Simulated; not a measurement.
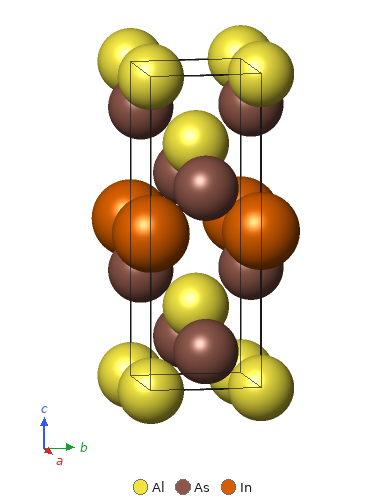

We look at a space-filling model of the crystal slightly off an axis. The outline marks the conventional unit cell.

Al3InAs4, space group P-4m2 (No. 115), a = 4.087 Å, b = 4.087 Å, c = 11.571 Å, α = 90.00°, β = 90.00°, γ = 90.00°. Starting structure: a structure type filled with these elements by a generator (whether the compound takes this form wasn't checked). Earlier steps of the study may have refined or changed the cell and positions. A calculation with the program used it as input.

This one geometry was computed with an electronic-structure code (DFT, plane waves, PAW) at five levels of theory: HSE06, r2SCAN, PBE0, PBE with spin-orbit coupling and PBE. It was relaxed beforehand with r2SCAN.

Question: Which level gives the highest pressure at this volume, and what does that say about its equilibrium volume?

Answer: Highest: PBE with spin-orbit coupling (1.9 GPa) and PBE (1.9 GPa), which points to the largest equilibrium volume. Lowest, with the smallest volume: HSE06 (0.2 GPa), r2SCAN (0.0 GPa) and PBE0 (0.0 GPa). Levels within 0.5 GPa of each other can't be told apart.

Question: How does the band gap change with the level of theory?

Answer: PBE with spin-orbit coupling: a gap of 1.14 eV, direct; PBE: a gap of 1.24 eV, direct; r2SCAN: a gap of 1.76 eV, indirect; HSE06: a gap of 2.04 eV, indirect; PBE0: a gap of 2.69 eV, indirect.

Question: Collect the results in a table.

Answer:
| level | cutoff (eV) | k-mesh of the run's cell | gap (eV) | pressure (GPa) |
| --- | --- | --- | --- | --- |
| HSE06 | 420 | 4×4×2 | 2.04 | 0.2 |
| r2SCAN | 500 | 6×6×2 | 1.76 | 0.0 |
| PBE0 | 420 | 4×4×2 | 2.69 | 0.0 |
| PBE with spin-orbit coupling | 420 | 6×6×2 | 1.14 | 1.9 |
| PBE | 420 | 6×6×2 | 1.24 | 1.9 |

Gaps are taken on the k-mesh, the band path or extra points of each run.

Timing: 5 timed runs behind this (inputs of 8 atoms) needed 12 s to 2.3 min of wall time each (median 54 s), on 4 threads of Arm Neoverse V1. For example: r2SCAN single point, 12 s; PBE band structure, 19 s; HSE06 single point, 2.1 min; PBE0 single point, 2.3 min. Launch command: `dft run input.yaml --threads 4 --pin off --max-ram 6451MiB --backend cpu --events-out ev --progress --plain --runs-dir out`. Each time covers all that its run computed. The hosts were shared with other jobs. The program was a development build.
